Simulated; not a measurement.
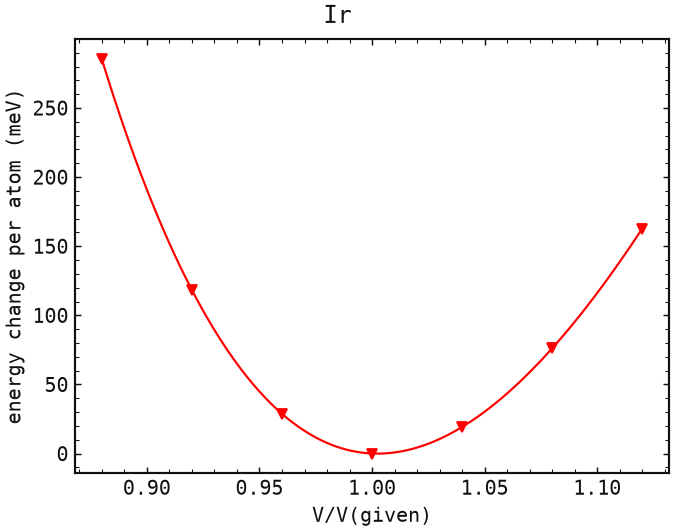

The figure shows the energy change per atom against V/V(given) for Ir, space group Im-3m (No. 229).

Starting cell:
```cif
data_structure
_symmetry_space_group_name_H-M 'P 1'
_symmetry_Int_Tables_number 1
_cell_length_a 2.6789
_cell_length_b 2.6789
_cell_length_c 2.6789
_cell_angle_alpha 109.471
_cell_angle_beta 109.471
_cell_angle_gamma 109.471
_cell_volume 14.80
loop_
_atom_site_label
_atom_site_type_symbol
_atom_site_fract_x
_atom_site_fract_y
_atom_site_fract_z
_atom_site_occupancy
Ir1 Ir 0.00000 0.00000 0.00000 1
```

Computed with an electronic-structure code: plane-wave DFT, scalar-relativistic PAW made under PBE with cores redone for the functional, no dispersion; the given relaxed cell is scaled uniformly, energy at zero smearing counts from the unscaled cell, pressure at the given Fermi-Dirac smearing is positive in compression. Level: r2SCAN, spin-polarised. The state reached is ferromagnetic.

- wave cutoff: 500 eV
- smearing width: 0.05 eV
- k mesh: 23×23×23

V(given) is 14.80 Å³/atom.

How stiff is the solid, and where is its volume at rest?

Answer. A third-order Birch–Murnaghan fit gives V0 = 14.84 Å³/atom, B0 = 319 GPa and B′ = 5.0.

Run times: 7 timed runs behind this (r2SCAN equation of state) took 6.5 to 12 s of wall time each (median 8.8 s), on 2 threads of Intel Xeon Platinum 8259CL (Skylake/Cascade Lake). Launch command: `dft run input.yaml --threads 2 --pin off --max-ram 6144MiB --backend cpu --events-out ev --progress --plain --runs-dir out`. The hosts were shared, and the program was a development build.
